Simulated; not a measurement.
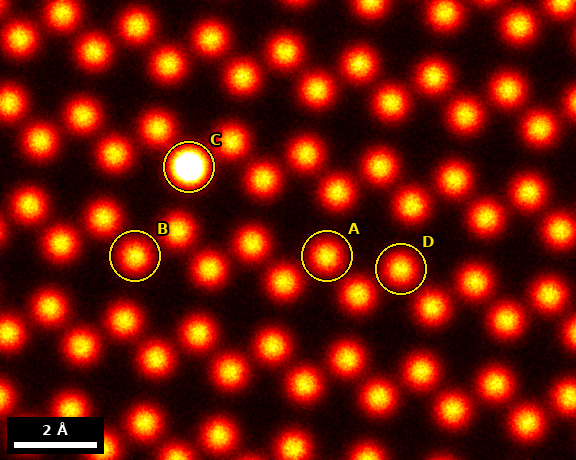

Dark-field STEM-like image of Mo (P6_3/mmc, No. 194) along [201]. The image is simulated as a sum over atoms of Z^1.6, blurred by a 0.65 Å probe (no channelling). The probe carries 15 % of its weight in a tail 2.5 times as wide. Shot noise was added.

The sample is 1 repeat (7.4 Å) thick. One point defect was put into the perfect crystal, without relaxing the atoms around it. Brightness is counted from the darkest point of the image. Host structure: the geometry relaxed at fixed volume with the program, DFT r2SCAN, scalar-relativistic, plane waves, PAW; the starting structure was generated, so it need not be a known form of this composition.

Question: Which ringed column holds the defect, and does it scatter more or less than its equals?

Answer: C; it scatters more. The column holds 1 atom (Mo) through the sample, and one Mo atom is replaced by W, so its peak rises to about 250 % of that of its equals.

Cost: the r2SCAN fixed-volume relaxation behind this (2 atoms in its input) needed 26 s on 2 threads (processor not recorded). The program was a development build.
